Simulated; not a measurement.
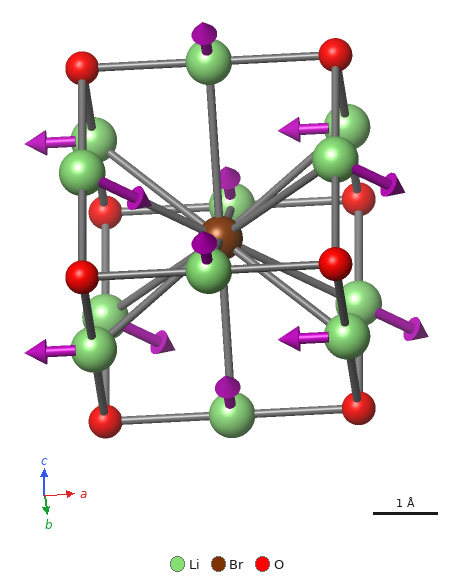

One vibrational mode of a crystal of Li$_{3}$BrO (a generated structure) at the zone centre. Displacements are drawn as purple arrows; their common scale and sign are arbitrary. The picture is a ball-and-stick view of the cell of the calculation, seen from a free direction.

Theory: DFT PBE, scalar-relativistic, plane waves, PAW.

The input:
```yaml
crystal:
  lattice:
    - [3.9871257558, 0.0, 0.0]
    - [0.0, 3.9871257558, 0.0]
    - [0.0, 0.0, 3.9871257558]
  atoms:
    - { symbol: Li, position: [0.0, 0.0, 0.5] }
    - { symbol: Li, position: [0.0, 0.5, 0.0] }
    - { symbol: Li, position: [0.5, 0.0, 0.0] }
    - { symbol: Br, position: [0.5, 0.5, 0.5] }
    - { symbol: O, position: [0.0, 0.0, 0.0] }
basis:
  ecutwfc: 420
kpoints:
  mp_grid: { grid: [6, 6, 6] }
hamiltonian:
  xc: pbe
scf:
  occupations: { method: fixed }
output:
  eigenvalues: true
phonons:
  method: dfpt
  dielectric: true
  rigid_motions: translations
  eigenvectors: true
  qmesh: [2, 2, 2]
  temperatures: { t_max: 1000, t_step: 100 }
  qpath:
    path:
      - [[0.0, 0.0, 0.0], [0.0, 0.5, 0.0], [0.5, 0.5, 0.0], [0.0, 0.0, 0.0], [0.5, 0.5, 0.5], [0.0, 0.5, 0.0]]
      - [[0.5, 0.5, 0.5], [0.5, 0.5, 0.0]]
    npoints: 8
```

Launched with:
```bash
dft run input.yaml --threads 1 --pin off --max-ram 2048MiB --backend cpu --events-out ev --progress --plain --runs-dir out
```

Frequencies are those without the non-analytic (LO–TO) term.

**What mode is this, and where does it lie in the spectrum?**

This is the T₂u mode (triply degenerate; one member of the set is drawn) at 250 cm⁻¹, optical level 2 of 4, counted from below, silent by symmetry (neither infrared- nor Raman-active). The Br and O atoms stay at rest; atoms of one kind move against one another, with no net shift of their sublattice.

The PBE phonon run behind this needed 1.9 min (wall time) on one thread of Intel Xeon Platinum 8488C (Sapphire Rapids), with a peak memory of 0.71 GiB. The host was shared, so the time is rough. The program was a development build.
